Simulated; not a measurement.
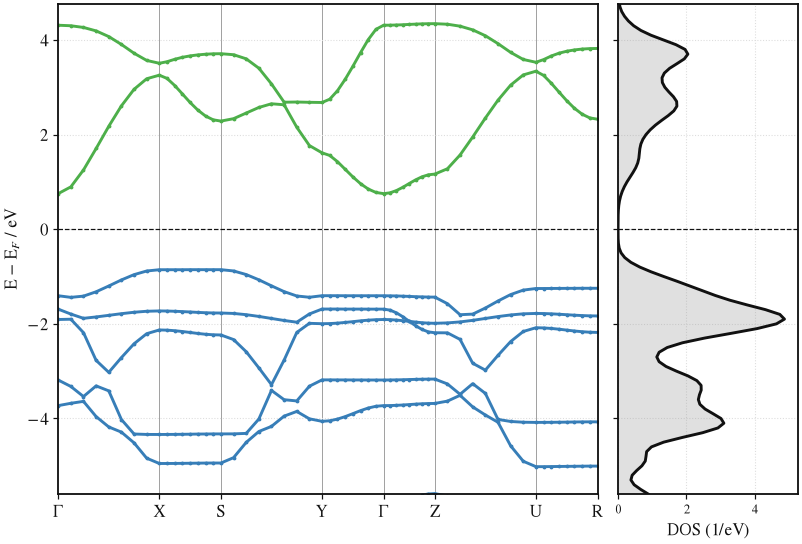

Band structure and density of states. Energies are counted from the Fermi level. The path runs straight from each named point to the next. The DOS curve is built from the levels of the k mesh with Gaussians 0.55 eV wide, which also blur the band edges; ripples of that width can come from the mesh.

System: SnO₂, space group Pmmm, 3 atoms in the cell; a = 3.02 Å, b = 4.96 Å, c = 5.98 Å, α = 90.00°, β = 90.00°, γ = 90.00°.

Method: r2SCAN, all-electron LAPW, no spin polarisation, no spin-orbit coupling, 9×6×5 k mesh.

> Metal, semiconductor or insulator, and what is the gap?

The bands leave a gap. The gap along this path is 1.61 eV and indirect, from the valence-band top at S to the conduction-band bottom at Γ; the smallest direct gap is 2.16 eV, at Γ.

> How much do the top valence band and the lowest conduction band disperse along the path?

The top valence band spans 1.0 eV and the lowest conduction band 2.6 eV.

> What are the direct gaps at Z, Y and Γ?

The direct gaps are 2.60 eV at Z, 3.02 eV at Y and 2.16 eV at Γ.

> Where is the tallest peak of the filled states in the window?

Within the window shown, the tallest peak of the filled states lies 1.0 eV under the valence-band top, at about 4.9 states per eV and cell.

LDA, GGA and most meta-GGA functionals understate gaps. The usual form of SnO2 is rutile. In reduced coordinates of the cell that was run, X is (0.5, 0, 0), S is (0.5, 0.5, 0), Y is (0, 0.5, 0), Z is (0, 0, 0.5), U is (0.5, 0, 0.5) and R is (0.5, 0.5, 0.5).

Cost: the r2SCAN band structure behind this (3 atoms in its input) needed 41 s of wall time on 2 threads of Arm Neoverse V2. Command: `dft run input.yaml --threads 2 --pin off --max-ram 6144MiB --backend cpu --events-out ev --progress --plain --runs-dir out`. The host was shared with other jobs. The program was a development build.
